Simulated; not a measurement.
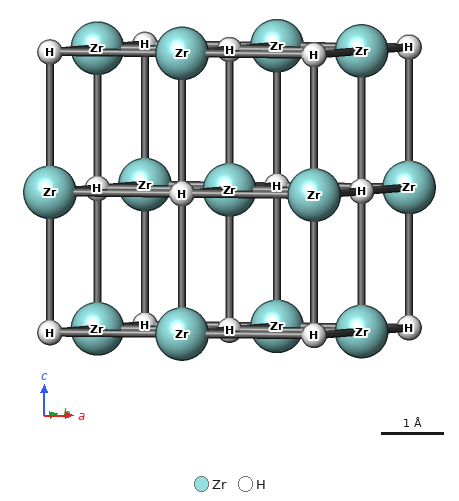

Normal modes of a crystal of ZrH (a generated structure), space group Fm-3m (No. 225), at the zone centre. Style: ball-and-stick. Shown: the conventional cell (4 times the calculation's cell), from a free direction. Lengths and directions refer to the drawn axes.

Computed with DFT PBE, scalar-relativistic, plane waves, PAW. (plane-wave cutoff 420 eV; k-point mesh 20 × 20 × 20; occupations fermi dirac; smearing width 0.15 eV; no spin polarisation)

The frequencies depend somewhat on the k-mesh and the smearing.

**Which optical modes does it have, at what frequencies, and is it stable there?**

The calculation's cell holds 2 atoms, so there are 3 optical modes, in 1 level. The optical modes span T₁u. No level is unstable.

| level | symmetry | frequency (cm⁻¹) | activity |
| --- | --- | --- | --- |
| 1 | T₁u | 749 | infrared-active |

In this calculation the crystal has no gap, so free carriers would screen its infrared response.

The modes drawn as arrows (one member of each degenerate set):

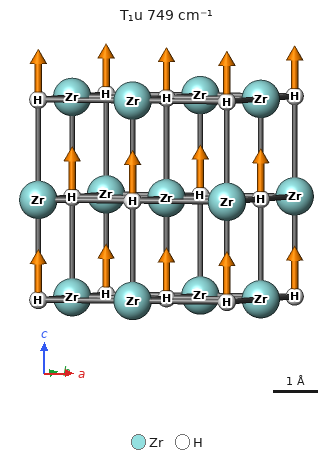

The PBE phonon run behind this took 47 s of wall time on one thread of Arm Neoverse V1, with a peak memory of 0.79 GiB. Command: `dft run input.yaml --threads 1 --pin off --max-ram 2560MiB --backend cpu --events-out ev --progress --plain --runs-dir out`. The host was shared, so the time is rough. The program was a development build.
